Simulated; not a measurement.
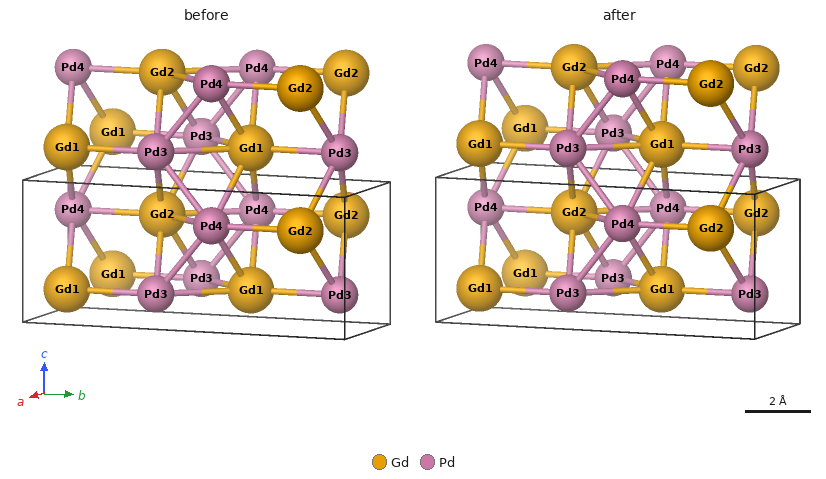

The structure of crystalline GdPd (a generated structure, set up in Cmcm) before (left) and after (right) a relaxation, at one scale.

Style: ball-and-stick. Shown: the conventional cell (2 times the calculation's cell), repeated 1 × 1 × 2 with one cell outlined, slightly off an axis. Lengths and directions refer to the drawn axes.

The calculation used an electronic-structure code, DFT PBE, scalar-relativistic, plane waves, PAW. (plane-wave cutoff 420 eV; k-point mesh 8 × 8 × 8; occupations gaussian; smearing width 0.05 eV; collinear spin; cell and atoms relaxed; force threshold 0.005 eV/Å; at most 80 steps)

> Describe what moved and what it gained.

The largest moves relative to the cell, 0.008 Å, are those of Pd3 and Pd4. Pd4 goes along −b. Largest moves by element: Pd 0.008 Å, Gd 0.003 Å. Cell: a 3.850 → 3.822 Å (−0.7 %), b 10.820 → 10.705 Å (−1.1 %), c 4.474 → 4.559 Å (+1.9 %). Volume +0.1 %. Among the contacts that change: Gd1–Pd3 3.097 → 3.059 Å, Gd1–Pd4 3.003 → 3.025 Å, Gd1–Pd3 (another image) 2.984 → 2.964 Å, Pd3–Pd4 2.917 → 2.928 Å. The space group stays Cmcm (No. 63). The energy falls by 1.1 meV per atom in 4 accepted moves (5 points after the start). Largest force component: 0.028 eV/Å at the start, 0.0038 eV/Å at the end. The pressure goes from 0.12 to −0.03 GPa. At 1 point the geometry stayed and the basis and grid were re-selected for the new cell (energy shift of less than 0.05 meV per atom at most each time).

Timing: the PBE cell relaxation behind this (4 atoms in its input) took 52 s (wall time) on 8 threads of Arm Neoverse V2, with a peak memory of 1 GiB. Command: `dft run input.yaml --threads 8 --pin off --max-ram 14336MiB --backend cpu --events-out ev --progress --plain --runs-dir out`. The host was shared with other jobs. The program was a development build.
